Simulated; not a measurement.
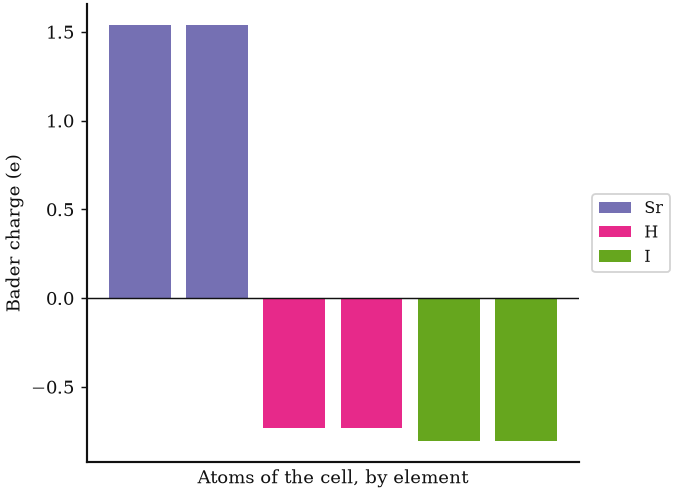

Describe the figure.

Bader charges of the atoms (positive: electrons lost). System: SrHI, space group P4/nmm (No. 129), 6 atoms in the cell, a structure borrowed from another compound. Method: DFT with PBE, PAW plane waves, no spin polarisation, 6×6×4 k mesh, 420 eV cutoff.

The Bader charges are Sr +1.54 e, H −0.73 e and I −0.81 e. Summed over the cell, Sr gives up most (3.1 e) and I takes most (1.6 e).

The structure was built from a prototype or by substitution, so it need not be a known phase. The atoms aren't at rest in this cell (largest force 0.8 eV/Å), so the relaxed material can differ.

Run time: the run behind this (6 atoms in its input) took 49 s of wall time on one thread (processor not recorded). The program was a development build.
